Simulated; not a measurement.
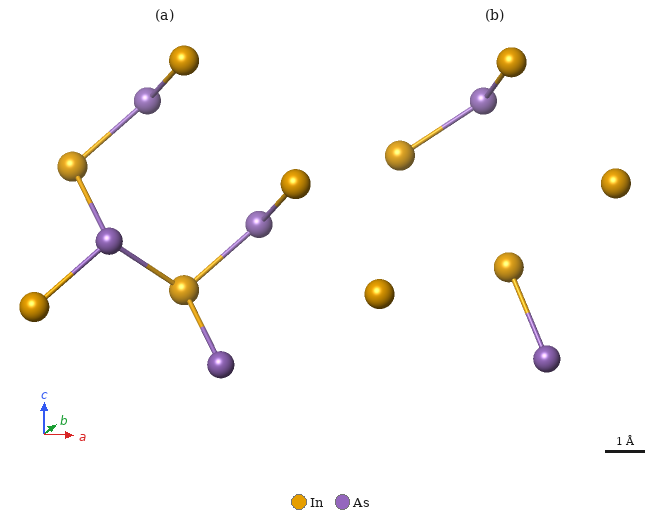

Left: perfect InAs. Right: the same region with a pair of point defects, after relaxing the atoms in a supercell of 64 sites. The picture is a ball-and-stick view of the atoms within 5.4 Å of one point, in a slice 4.2 Å thick across the line of sight, seen slightly off an axis.

The calculation used DFT, PBEsol, PAW, plane waves. Set-up: plane-wave cutoff 420 eV; k-point mesh 1 × 1 × 1; mesh shifted by (0.25, 0.25, 0.25); no spin polarisation. Fermi-Dirac smearing of 0.01 eV. The axes drawn are those of the host's conventional cell.

Question: Which defect is it?

Answer: Two arsenic atoms are taken out (a divacancy), the two sites 4.3 Å apart.

The charge state of the cell is 0.

Question: How does the lattice respond?

Answer: One site: around the empty As site the host had 4 In at 2.64 Å; after relaxation the nearest atoms are 2 In at 2.02 to 2.24 Å. The other site: around the empty As site the host had 4 In at 2.64 Å; after relaxation the nearest atoms are 3 In at 2.08 to 2.18 Å. Of the host's atoms, an indium atom moves furthest from its site, by 0.65 Å.

Cost: the PBEsol relaxation behind this (62 atoms in its input) took 25 s of wall time on one NVIDIA GB300 GPU, with 8 threads of Arm Neoverse V2. Launch command: `dft run in.yaml --threads 8 --pin off --max-ram 118750MiB --runs-dir r --events-out ev --progress --plain --backend cuda --devices 0,`. The machine was shared with other jobs. The program was a development build.
